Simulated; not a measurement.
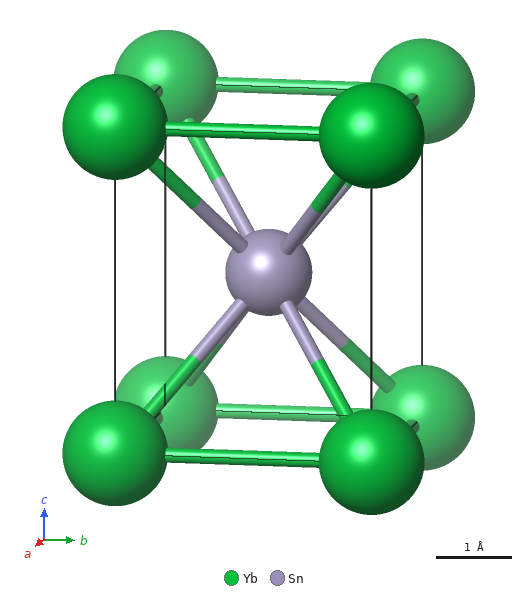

Structure drawing (ball-and-stick), viewed slightly off an axis. Lines trace the edges of the conventional unit cell.

YbSn, CuAu (L1₀) type, space group P4/mmm (No. 123), a = 3.490 Å, b = 3.490 Å, c = 4.427 Å, α = 90.00°, β = 90.00°, γ = 90.00°. Starting structure: a structure type known for this compound. Earlier steps of the study may have refined or changed the cell and positions. It was run through an electronic-structure code as a DFT input.

This one geometry was computed with an electronic-structure code (DFT, plane waves, PAW) at four levels of theory: PBEsol, r2SCAN, PBE with spin-orbit coupling and LDA.

Question: Which level gives the highest pressure at this volume, and what does that say about its equilibrium volume?

Answer: Highest: PBE with spin-orbit coupling (-0.3 GPa), which points to the largest equilibrium volume. Lowest, with the smallest volume: LDA (-4.9 GPa). Levels within 0.5 GPa of each other can't be told apart.

Question: How does the band gap change with the level of theory?

Answer: All levels give a metal.

Question: Collect the results in a table.

Answer:
| level | cutoff (eV) | k-mesh of the run's cell | gap (eV) | pressure (GPa) |
| --- | --- | --- | --- | --- |
| PBEsol | 420 | 10×10×8 | metal | -2.9 |
| r2SCAN | 500 | 10×10×8 | metal | -1.2 |
| PBE with spin-orbit coupling | 420 | 10×10×8 | metal | -0.3 |
| LDA | 420 | 10×10×8 | metal | -4.9 |

Gaps are taken on the k-mesh, the band path or extra points of each run.

Wall times with 2 atoms in the input: PBEsol single point, 1.3 s; LDA single point, 1.5 s; r2SCAN single point, 4.3 s; PBE single point with spin-orbit coupling, 11 s. They ran on 2 threads of AMD EPYC 9R45 (Zen 5). Launch command: `dft run input.yaml --threads 2 --pin off --max-ram 2662MiB --backend cpu --events-out ev --progress --plain --runs-dir out`. This isn't a like-for-like benchmark. The hosts were shared, and the program was a development build.
